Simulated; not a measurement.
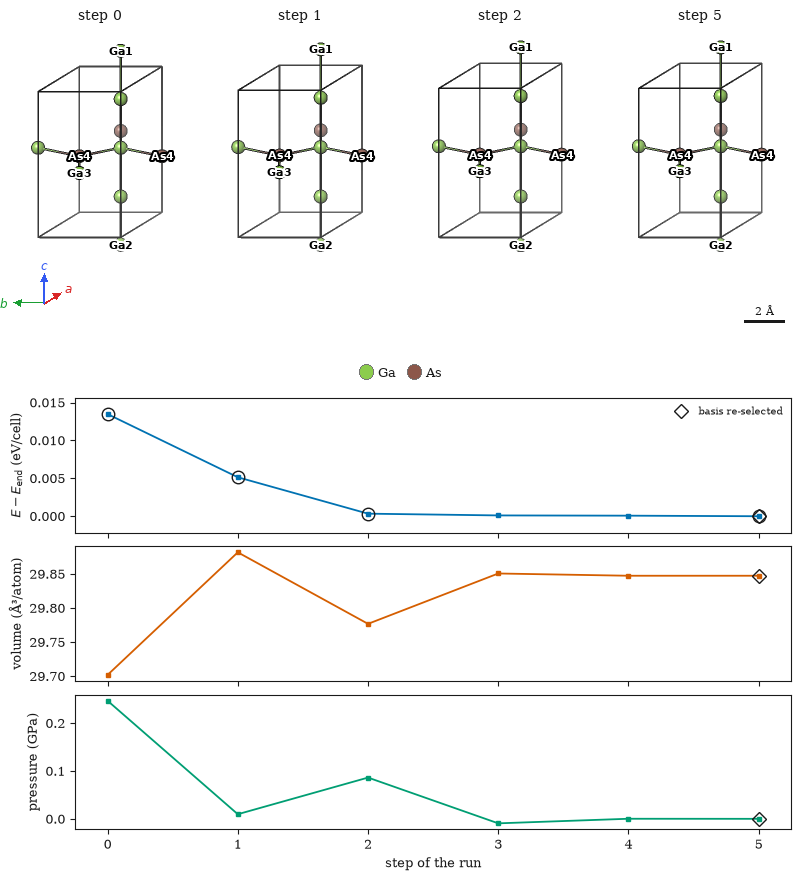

Frames of a relaxation of a crystal of Ga₃As (a generated structure, set up in P-6m2), marked on the history of the run. A ball-and-stick model of the cell of the calculation, seen from a free direction.

All numbers below come from DFT PBE, scalar-relativistic, plane waves, PAW.

Input
```yaml
crystal:
  lattice:
    - [4.1747549086, 0.0, 0.0]
    - [-2.0873774543, 3.6154438054, 0.0]
    - [0.0, 0.0, 7.8714107513]
  atoms:
    - { symbol: Ga, position: [0.6666666667, 0.3333333333, 0.165448138] }
    - { symbol: Ga, position: [0.6666666667, 0.3333333333, 0.834551862] }
    - { symbol: Ga, position: [0.6666666667, 0.3333333333, 0.5] }
    - { symbol: As, position: [0.3333333333, 0.6666666667, 0.5] }
basis:
  ecutwfc: 420
kpoints:
  mp_grid: { grid: [12, 12, 6] }
hamiltonian:
  xc: pbe
scf:
  occupations: { method: gaussian, width: 0.1 }
output:
  forces: true
  stress: true
  eigenvalues: true
  write_density: true
  write_potential: true
  elf: true
  volumetric_format: npy
relax:
  adjacent_minimum: "off"
  f_tol: 0.01
  max_steps: 80
  cell: { stress_tol: 0.05 }
```

Run as
```bash
dft run input.yaml --threads 1 --pin off --max-ram 2560MiB --backend cpu --events-out ev --progress --plain --runs-dir out
```

What happens along the run?

Answer. The largest moves relative to the cell, 0.021 Å, are those of Ga1 and Ga2. Ga2 goes along +c. As stays in place. The volume changes by +0.5 %, with a = b 4.175 → 4.138 Å (−0.9 %), c 7.871 → 8.052 Å (+2.3 %). Near-neighbour distances that change, for instance: Ga1–Ga3 2.633 → 2.715 Å, Ga3–As4 2.410 → 2.389 Å, Ga1–Ga2 2.605 → 2.621 Å. The space group stays P-6m2 (No. 187). The energy falls by 13.5 meV per cell of the calculation in 4 accepted moves (5 points after the start). Largest force component: 0.092 eV/Å at the start, 0.00021 eV/Å at the end. The pressure goes from 0.25 to 0.00 GPa. At 1 point the geometry stayed and the basis and grid were re-selected for the new cell (energy shift of 0.1 meV per cell of the calculation at most each time). Cost: 3.4 min on 1 thread of Intel(R) Xeon(R) Platinum 8259CL CPU @ 2.50GHz (Skylake/Cascade Lake), on a shared host, peak memory 0.58 GiB. Energy changes below include the shifts from bases selected anew. From step 0 to 1: volume +0.6 %, energy −8.3 meV per cell of the calculation. From step 1 to 2: volume −0.4 %, energy −4.8 meV per cell of the calculation. From step 2 to 5: volume +0.2 %, energy −0.3 meV per cell of the calculation.
